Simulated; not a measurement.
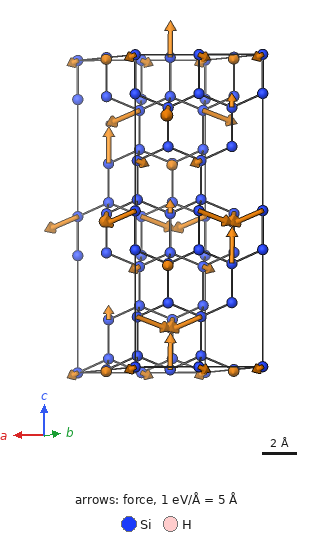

Starting geometry of a defect cell of composition Si16H with the computed forces as orange arrows. A ball-and-stick model of the conventional cell (3 times the calculation's cell) (origin shifted), seen from a free direction. Lengths and directions refer to the drawn axes.

It is an interstitial H in diamond Si. The run prepares the start of a later molecular dynamics calculation, from a guessed geometry.

The calculation used an electronic-structure code, DFT PBE, scalar-relativistic, plane waves, PAW. (plane-wave cutoff 420 eV; k-point mesh 2 × 2 × 2; occupations fermi dirac; smearing width 0.02 eV; collinear spin; atoms relaxed in a fixed cell; force threshold 0.08 eV/Å; at most 25 steps)

What follows when this structure is relaxed?

Answer. It isn't relaxed: the largest force vector, on a Si atom, is 0.52 eV/Å. The final displacements have little in common with the starting forces (cosine between the two patterns 0.20). The largest move is that of a Si atom, 0.38 Å roughly along [3 −3 −1]. By element the largest moves are Si 0.38 Å, H 0.29 Å. The cell doesn't change. Near-neighbour distances that change, for instance: H–Si 2.320 → 1.641 Å, Si–Si 2.351 → 2.585 Å, Si–Si 2.351 → 2.331 Å, Si–Si 2.351 → 2.368 Å. New near contacts form: H–Si (2.32 → 1.64 Å). Bond angles that change, for instance: Si–Si–Si 109.5° → 99.1°, Si–Si–Si 109.5° → 100.1°, Si–Si–Si 109.5° → 117.0°. The energy falls by 0.157 eV per cell of the calculation in 12 accepted moves (14 points after the start). The largest force component goes from 0.31 to 0.063 eV/Å. The line search rejected the trial steps at points 11, 13 of the run, counted from 0. The forces were under the threshold at step 1 (counted from 0), but the run went on from there. The run took 3.5 min on 1 thread of Arm Neoverse V2 (shared host), peak memory 0.68 GiB.

Limits of the set-up: the k-point mesh may be coarse for a cell with partly filled bands; the periodic images lie only 7.7 Å apart, so the values are limited by the cell's size.
